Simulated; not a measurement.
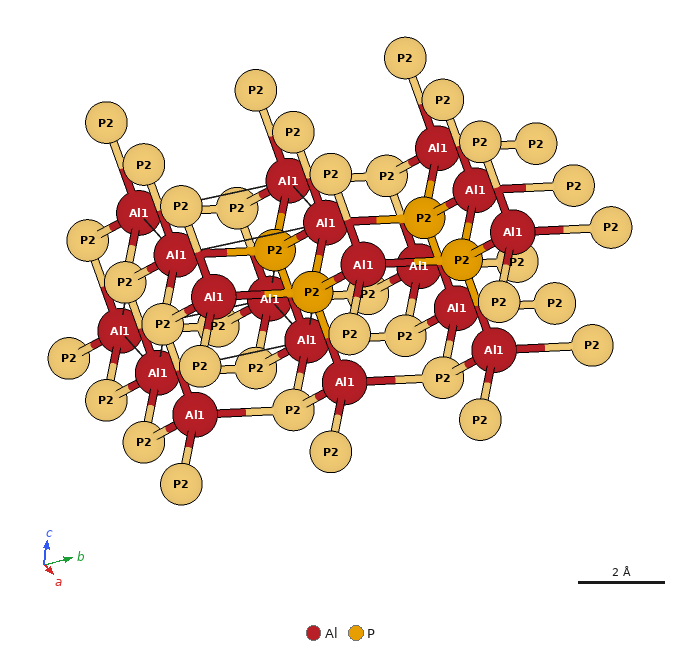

The structure (ball-and-stick view of the reduced cell, repeated 2 × 2 × 1, seen slightly off an axis; neighbours outside the cell are drawn fainter; atoms are numbered from 1 in the order of the input).

Band-structure calculation, with input and output: AlP

System: AlP (R3m, 2 atoms in the cell).
Method: DFT, r2SCAN, plane waves, PAW, no spin polarisation.

The structure was built on a prototype by a generator. The geometry comes from this level: r2SCAN (a point of a series of strains). It belongs to a series of runs on one base structure; here: epitaxial_111 strain -0.9%. Figures and captions count atoms from 1; the log counts them from 0 in places.

The input
```yaml
crystal:
  lattice:
    - [0.0242094445, 2.7396351161, 2.7396351161]
    - [2.7396351161, 0.0242094445, 2.7396351161]
    - [2.7396351161, 2.7396351161, 0.0242094445]
  atoms:
    - { symbol: Al, position: [0.0006503596, 0.0006503596, 0.0006503596] }
    - { symbol: P, position: [0.2493496404, 0.2493496404, 0.2493496404] }
kpoints:
  mp_grid: { grid: [8, 8, 8] }
  band_path:
    path:
      - [0.0, 0.0, 0.0]
      - [-0.5, -0.5, 0.0]
      - [-0.375, -0.375, 0.25]
      - [-0.375, 0.0, 0.375]
      - [0.0, 0.0, 0.5]
      - [-0.5, -0.25, 0.25]
    npoints: 1
hamiltonian:
  xc: r2scan
scf:
  occupations: { method: fixed }
  n_extra_bands: 4
output:
  forces: true
  stress: true
  eigenvalues: true
```

Log
```
scf.n_extra_bands = 4 over 4 filled bands (N_el = 8.0): the run solves 8 bands
Engine: dft, aarch64-unknown-linux-gnu
Pseudopotentials: kind: paw
Pseudopotential: Al, paw, valence charge 3, recommended cutoff 500 eV (meta_gga), Al.paw
Pseudopotential: P, paw, valence charge 5, recommended cutoff 500 eV (meta_gga), P.paw
Functional definition: r2SCAN
  parameter k0 = 0.174
  parameter k1 = 0.065
  parameter a1 = 4.9479
  exchange = r2scan_x(k0 = k0, k1 = k1, a1 = a1)
  correlation = r2scan_c
Crystal: 2 atoms, lattice volume = 40.580 Å³
Basis set: ecut = 500 eV, 989 PW (Γ), exchange–correlation on 120×120×120 points (64 copies of the dense FFT grid, shifted against one another)
Bands: 8, of which v1, the nominal top of the filled ones, is band 4 counted from 1 (3 counted from 0)
Symmetry: 6 space group operations
Space group: R3m (ITA 160), of the structure as read, at distance tolerance 3.4e-5 Å
k-points: 65 of 512 (time reversal used)
Non-local potential: Al, projectors of the file, l = 0: 2, l = 1: 2, l = 2: 1
Non-local potential: P, projectors of the file, l = 0: 2, l = 1: 2, l = 2: 2
PAW form: soft (Blöchl's): semilocal exchange-correlation on the pseudo side does not see the compensation charge
PAW frozen core: Al, regenerated for the run's functional (the file was generated under x = pbe(κ = 0.804, μ = 0.2195149727645171), c = pbe(β = 0.06672455060314922))
PAW frozen core: P, regenerated for the run's functional (the file was generated under x = pbe(κ = 0.804, μ = 0.2195149727645171), c = pbe(β = 0.06672455060314922))
PAW one-centre angular grid: Al, 302 points (default); XC on 160 Gauss nodes
PAW one-centre angular grid: P, 302 points (default); XC on 160 Gauss nodes
Initial density: superposition of atomic densities (neutral atoms: chi_scale 0, normalization atom), corrected by the library's trained network
Initial wavefunctions: pseudopotential atomic-orbital guess
Functional: x = r2scan, c = r2scan; τ floored in thin density (d = 2e-4 eV/Å³)
SCF iter   1: F=—  HF=-1301.030888 eV  |F-HF|=—  |Δ(HF+E_count)|=         —  Δρ=2.86e-3  dr2=2.92e-3  dr2_τ=1.34e-2  ethr=1.77e-3  ⟨swp⟩=5.3  Hψ=3855  notcnv=0  defer=115
preconditioner: auto → none  [insulator: Δε(μ)=1.802 eV  Ē_g=10.655 eV  n_scr=8 (ndim 8)  ℏωp=16.5 eV  f_vac=0.000  ε∞_Penn≈3.4]
SCF iter   2: F=—  HF=-1301.062156 eV  |F-HF|=—  |Δ(HF+E_count)|=   3.13e-2  Δρ=1.94e-3  dr2=1.28e-3  dr2_τ=1.85e-5  ethr=3.65e-5  ⟨swp⟩=3.1  Hψ=1551  notcnv=0  defer=128
SCF iter   3: F=—  HF=-1301.062281 eV  |F-HF|=—  |Δ(HF+E_count)|=   1.25e-4  Δρ=8.29e-4  dr2=5.08e-4  dr2_τ=6.93e-6  ethr=1.60e-5  ⟨swp⟩=2.7  Hψ=955  notcnv=0  defer=129
SCF iter   4: F=—  HF=-1301.062179 eV  |F-HF|=—  |Δ(HF+E_count)|=   1.02e-4  Δρ=1.75e-4  dr2=1.96e-5  dr2_τ=2.29e-7  ethr=6.35e-6  ⟨swp⟩=2.6  Hψ=887  notcnv=0  defer=126
SCF iter   5: F=—  HF=-1301.062182 eV  |F-HF|=—  |Δ(HF+E_count)|=   3.51e-6  Δρ=3.97e-5  dr2=5.49e-7  dr2_τ=1.27e-8  ethr=2.46e-7  ⟨swp⟩=2.0  Hψ=781  notcnv=0  defer=111
SCF iter   6: F=-1301.062183 eV  HF=-1301.062183 eV  |F-HF|=1.79e-9  |Δ(HF+E_count)|=   1.92e-7  Δρ=3.02e-6  dr2=3.10e-9  dr2_τ=9.23e-11  ethr=1.25e-9  ⟨swp⟩=8.8  Hψ=3896  notcnv=0
SCF 1 converged in 6 iterations: F = -1301.062183 eV  dr2 = 3.10e-9
  greatest PAW one-centre occupation: 0.777 electrons in one spin orbital (limit 2), on the P atom at site 1 (counted from 0), in its partial waves of l = 0
```

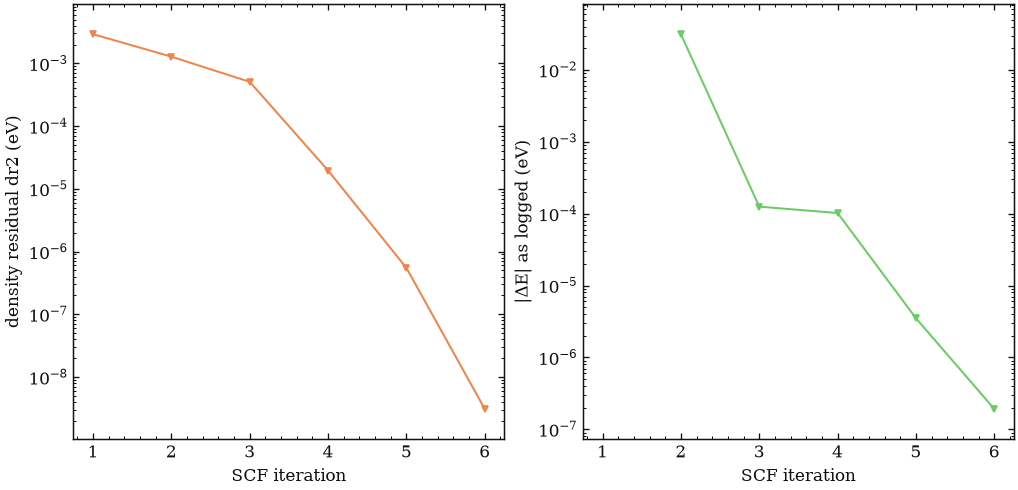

Convergence of the self-consistent field: density residual dr2 and size of the energy change against the SCF iteration. The residual falls at every step.

```
NSCF: frozen V_eff on 6 k-points
SCF converged after 6 iterations
Free energy (F): -1301.062183 eV
Harris-Foulkes:  -1301.062183 eV  (|F-HF|=1.79e-9)
Internal energy: -1301.062183 eV  (E = F + TS)
E sigma→0 (E₀):  -1301.062183 eV
Fermi energy:    4.952338 eV
--- Per-component energies (eV) ---
  E_band       = 2.454698
  E_kinetic    = 94.354558
  E_local      = -81.388009  (includes V_loc(G=0)·N_el)
  E_nonlocal   = 43.436255
  E_hartree    = 25.134519
  E_xc         = -95.825852
  E_vxc        = -96.897137  (∫ρ·V_xc dr)
  E_paw        = -1049.118885  (= ΣΔE_a)
  E_vpaw       = -11.400596  (= ΣTr[D̂ρ^β])
  E_aug_tail   = -0.000000  (compensation charges beyond the density's cutoff)
  E_vtau       = 4.080883  (kinetic-family band-sum trace: ∫τ·v_τ [+ j·A + Jᵃ·Aᵃ] dr)
  E_ewald      = -237.503818
  E_core_change = -0.150950  (= ΣΔE_core)
  E_smearing   = -0.000000  (= −TS)
  E_closure    = 0.000000  (closes the sum)
  Σ components = -1301.062183   (vs F -1301.062183, Δ=0.00e0)
--- Forces (eV/Å), atoms counted from 1 ---
  atom   1  Al    -0.00036687    -0.00036687    -0.00036687
  atom   2  P      0.00036873     0.00036873     0.00036873
  max |Σ_I F_I| component: 1.87e-6 eV/Å
--- Stress (GPa, compression-positive) ---
        1.206416      -0.601664      -0.601664
       -0.601664       1.206416      -0.601664
       -0.601664      -0.601664       1.206416
  P = ⅓ Tr σ = 1.2064 GPa (12.064 kbar)
--- Band table (eV; the first three rows and the last of 65) ---
  k-point 0: bands = ["-7.0987", "4.8336", "4.9523", "4.9523", "8.9135", "9.7914", "9.9364", "9.9364"]
  k-point 1: bands = ["-6.9169", "3.7242", "4.6960", "4.7928", "9.1683", "10.0968", "10.2348", "10.6145"]
  k-point 2: bands = ["-6.4054", "1.7038", "4.3935", "4.4742", "8.7339", "10.4211", "10.5283", "12.5586"]
  k-point 64: bands = ["-5.3953", "-0.8116", "4.1842", "4.1842", "8.3676", "10.1958", "10.1958", "13.9418"]
```

File bands.tsv
```
# k_distance	band_0	band_1	band_2	band_3	band_4	band_5	band_6	band_7
# fermi_ev = 4.952338
# lock_threshold_ev = 1e-6
# [0, 0, 0] at k_distance = 0.000000
# [-0.5, -0.5, 0] at k_distance = 1.151876
# [-0.375, -0.375, 0.25] at k_distance = 1.557327
# [-0.375, 0, 0.375] at k_distance = 2.263740
# [0, 0, 0.5] at k_distance = 2.970153
# [-0.5, -0.25, 0.25] at k_distance = 3.781053
# levels_relative_to = fermi_ev
# free_energy_ev = -1301.062183
# largest_residual_norms_ev = 1.130e-3 1.438e-3 1.116e-3 1.612e-3 2.064e-3 1.291e-3 1.503e-3 1.989e-3
0.000000	-12.051026	-0.118741	0.000000	0.000000	3.961169	4.839111	4.984070	4.984070
1.151876	-9.606533	-5.485046	-2.286772	-2.175323	1.858149	2.800482	11.953448	11.973448
1.557327	-9.649910	-5.186634	-3.591230	-1.793391	2.811306	5.433818	9.057191	9.359753
2.263740	-9.629138	-5.173078	-3.559272	-1.893978	2.699891	5.617201	9.001564	9.362964
2.970153	-10.282877	-5.718767	-0.888614	-0.828216	3.252989	5.106944	5.189630	8.890520
3.781053	-9.556050	-5.063467	-3.331308	-2.933324	4.658478	6.449571	6.545339	6.952146
```

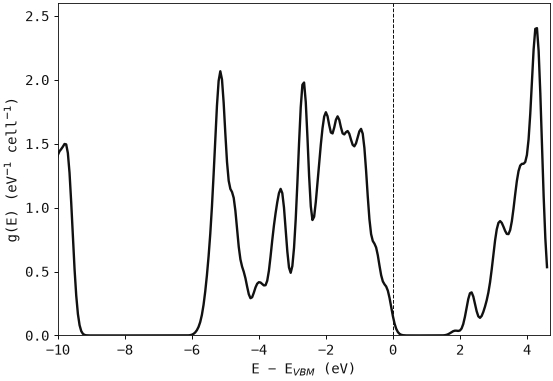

Density of states (the curve is built from the levels of the k mesh with Gaussians 0.3 eV wide, which also blur the band edges), with energies from the valence-band top. There is a gap of 1.86 eV on the k-point mesh. Small ripples come from the finite k-point mesh.

Key numbers

| quantity | value |
| --- | --- |
| outcome | converged |
| space group (tolerance 0.01 Å) | R3m (160) |
| electrons treated | 8 |
| free energy | −1301.0622 eV |
| Fermi energy | 4.952 eV |
| gap on the k-point mesh | 1.86 eV |
| pressure | 1.21 GPa |
| largest force (length of the vector) | 0.001 eV/Å |
| hardware | 4 threads of an Arm (aarch64) CPU, shared host |
| wall time | 3.8 s (CPU time 13 s) |
| peak memory | 0.43 GiB |
